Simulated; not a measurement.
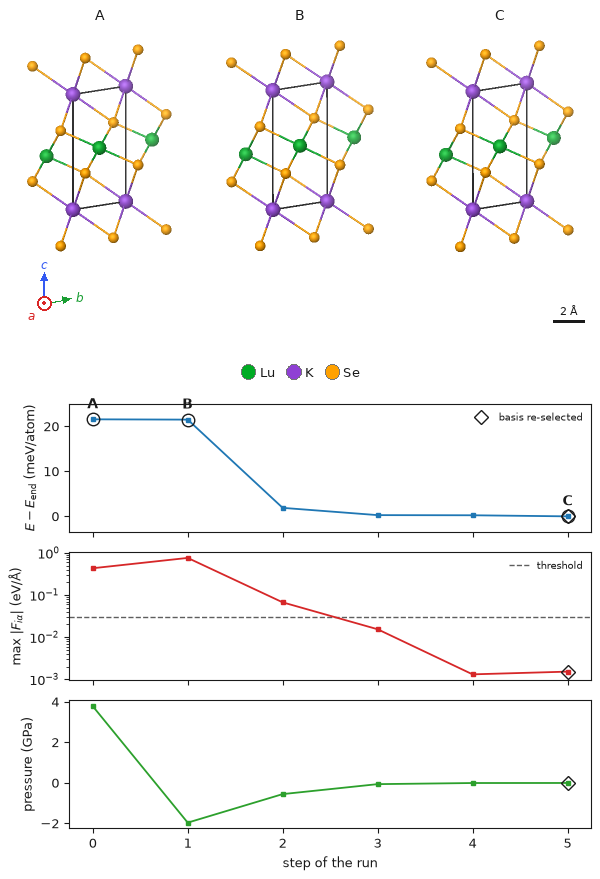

Frames of a relaxation of solid KLuSe2 (a generated structure, set up in R-3m), marked on the history of the run. Style: ball-and-stick. Shown: the cell of the calculation, along the a axis.

The start is a swapped structure.

The calculation used DFT, PAW plane waves, PBE. (plane-wave cutoff 420 eV; k-point mesh 7 × 7 × 7; occupations fermi dirac; smearing width 0.1 eV; no spin polarisation; cell and atoms relaxed; force threshold 0.03 eV/Å; at most 80 steps)

> What happens along the run?

After 4 accepted moves (5 points after the start) the energy has fallen by 21.6 meV per atom. The largest force component goes from 0.43 to 0.0015 eV/Å. Pressure: 3.78 GPa at the start and 0.00 GPa at the end. The SCF was repeated once at an unchanged geometry on a basis and grid sized afresh for the cell, which shifted the energy by 0.2 meV per atom at most. The largest moves relative to the cell, 0.007 Å, are those of Se atoms. Lu and K stay in place. The volume changes by +7.1 %, with a = b 4.051 → 4.140 Å (+2.2 %), c 7.836 → 8.032 Å (+2.5 %). Among the contacts that change: K–Se 3.236 → 3.307 Å, Lu–Se 2.781 → 2.848 Å. The space group stays R-3m (No. 166). Energy changes below include the shifts from bases selected anew. From step 0 to 1: Se atoms move most (0.10 Å), volume +9.2 %, energy −0.1 meV per atom. From step 1 to 5: Se atoms move most (0.09 Å), volume −2.0 %, energy −21.5 meV per atom.

The run behind this (4 atoms in its input) took 67 s of wall time on 2 threads (processor not recorded). The command was `dft run input.yaml --threads 2 --pin off --max-ram 3584MiB --backend cpu --events-out ev --progress --plain --runs-dir out`. The program was a development build.
